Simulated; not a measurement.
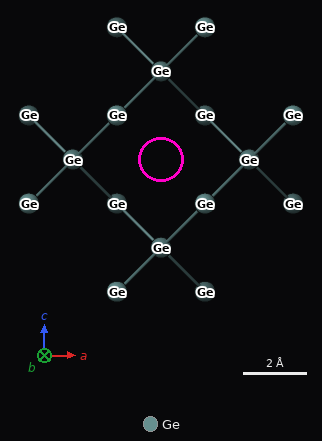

Perfect Ge. Style: ball-and-stick. Shown: the atoms within 5.4 Å of one point, in a slice 3.4 Å thick across the line of sight, along the b axis.

These are results of DFT, PBEsol, PAW, plane waves, not measurements. (plane-wave cutoff 420 eV; k-point mesh 1 × 1 × 1; mesh shifted by (0.25, 0.25, 0.25); collinear spin) Fermi-Dirac smearing of 0.01 eV. A uniform background neutralises the charged cell. The axes drawn are those of the host's conventional cell.

An extra iron atom is put between the host's atoms (an interstitial) at the ringed place, in charge state +2. The supercell has 64 sites, and the atoms are relaxed at the host's cell.

Q: How do the neighbours respond?

A: The Fe atom starts at a place that has, in the undisturbed host, about 10 Ge at 2.45 to 2.84 Å around it and ends with 10 Ge at 2.50 to 2.95 Å. Of the host's atoms, a germanium atom moves furthest from its site, by 0.09 Å. The Fe atom itself moves about 0.11 Å from where it was put, the exact value depending on how a shift of the host is counted. The cell's net moment is 4.00 μB.

The relaxed defect, seen from the same direction:

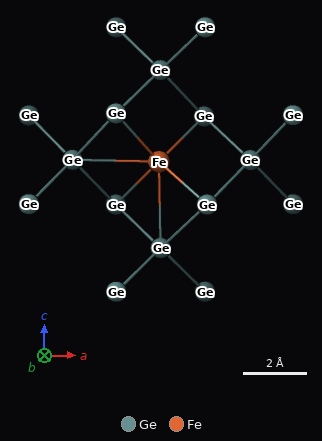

Limits of the set-up: the cell is charged, on a uniform background, and energies carry no finite-size correction.

Cost: the PBEsol relaxation behind this (65 atoms in its input) took 19 s on one NVIDIA GB300 GPU, with 8 threads of Arm Neoverse V2. Command: `dft run in.yaml --threads 8 --pin off --max-ram 118750MiB --runs-dir r --events-out ev --progress --plain --backend cuda --devices 0,`. The machine was shared, and the program was a development build.
